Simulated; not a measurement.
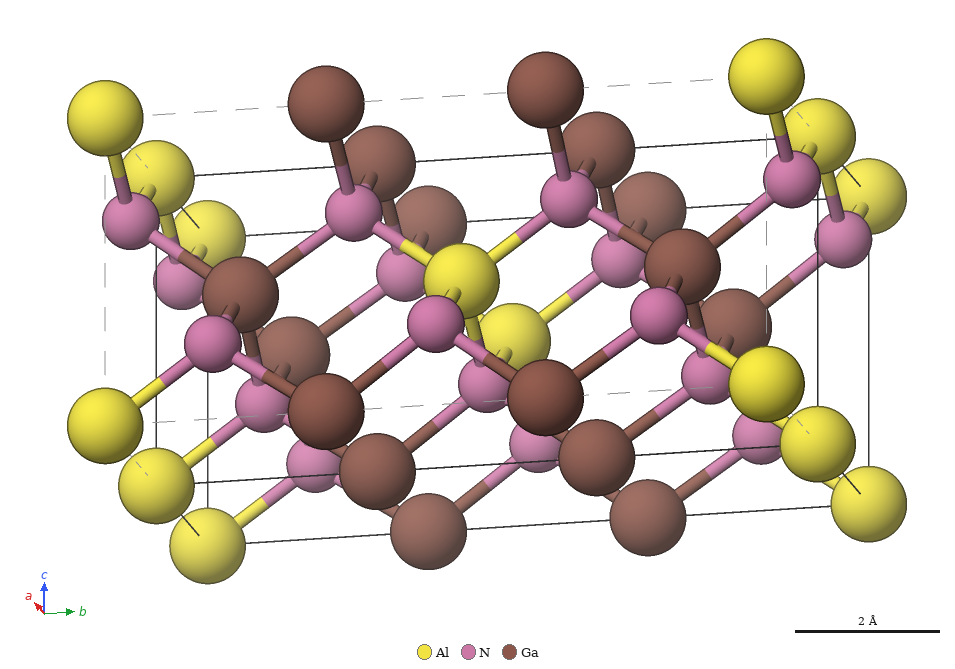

An orthographic ball-and-stick view of the structure, from a general direction. Shown are 2×1×1 repeats of the conventional unit cell, one of them outlined in solid lines.

AlGa₂N₃, space group Imm2 (No. 44), a = 3.15 Å, b = 9.45 Å, c = 4.45 Å, α = 90.00°, β = 90.00°, γ = 90.00°.

The calculation used an electronic-structure code, difference of finished runs, DFT, HSE06, plane waves, PAW, with a 420 eV plane-wave basis.

### Does it come out as a metal, or with a gap?

An insulator at this level, with a gap of 3.76 eV.

Its origin is a structure type filled with these elements by a generator (whether the compound takes this form wasn't checked). Earlier steps of the study may have refined or changed the cell and positions. The program was used for an electronic-structure calculation on it.
